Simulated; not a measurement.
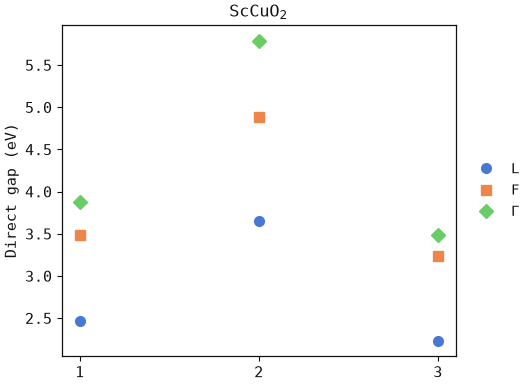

Direct gap at each named k point, by several methods on one cell of ScCuO₂, space group R-3m, 4 atoms in the primitive cell, relaxed with r2SCAN; a = 3.216 Å, c = 17.031 Å (hexagonal axes). All runs are without spin-orbit coupling and carry no moments. The names follow the standardised cell of this lattice; in reduced coordinates of the cell that was run, L is (0.5, 0, 0) and F is (0.5, 0, 0.5). In some of the methods the smallest gap is indirect or lies off these points.

Which column is which method? They are r2SCAN, HSE06 and PBE.

1 is r2SCAN; 2 is HSE06; 3 is PBE.

```
method  program  L (eV)  F (eV)  Γ (eV)
   PBE  unnamed    2.23    3.24    3.48
r2SCAN  unnamed    2.47    3.49    3.87
 HSE06  unnamed    3.65    4.88    5.79
```

Does HSE06 open these direct gaps by one amount over PBE?

The shifts are +1.42 eV at L, +1.64 eV at F and +2.31 eV at Γ, and at points that aren't plotted +2.28 eV (Z): over the named points that both runs hold, a spread of 0.89 eV on a mean of 1.91 eV, so one shift doesn't describe them.

Settings. PBE: built-in PAW set, 10×10×10 k mesh, 420 eV cutoff, Fermi-Dirac smearing of 0.02 eV. r2SCAN: built-in PAW set, 10×10×10 k mesh, 500 eV cutoff, fixed occupations. HSE06: built-in PAW set, 6×6×6 k mesh, 420 eV cutoff, fixed occupations.

The cell was built by a generator and needn't be a form met in nature. LDA, GGA and most meta-GGA functionals understate gaps. r2SCAN and HSE06: the PAW data sets were made with another functional. HSE06: the k mesh is thin for exact exchange. Over all k points computed the smallest gap is 3.60 eV in HSE06, from the valence top at (0.167, −0.5, −0.167) in reduced coordinates to the conduction bottom at L. The names follow the standardised cell of this lattice; in reduced coordinates of the cell that was run, Z is (0.5, 0.5, 0.5).

Wall time of the runs with 4 atoms in the input: PBE single point, 3.1 s; r2SCAN single point, 7.4 s; HSE06 single point, 1.9 min. They ran on 4 threads of Arm Neoverse V1. Launch command: `dft run input.yaml --threads 4 --pin off --max-ram 4608MiB --backend cpu --events-out ev --progress --plain --runs-dir out`. This isn't a like-for-like benchmark. The hosts were shared, and the program was a development build.
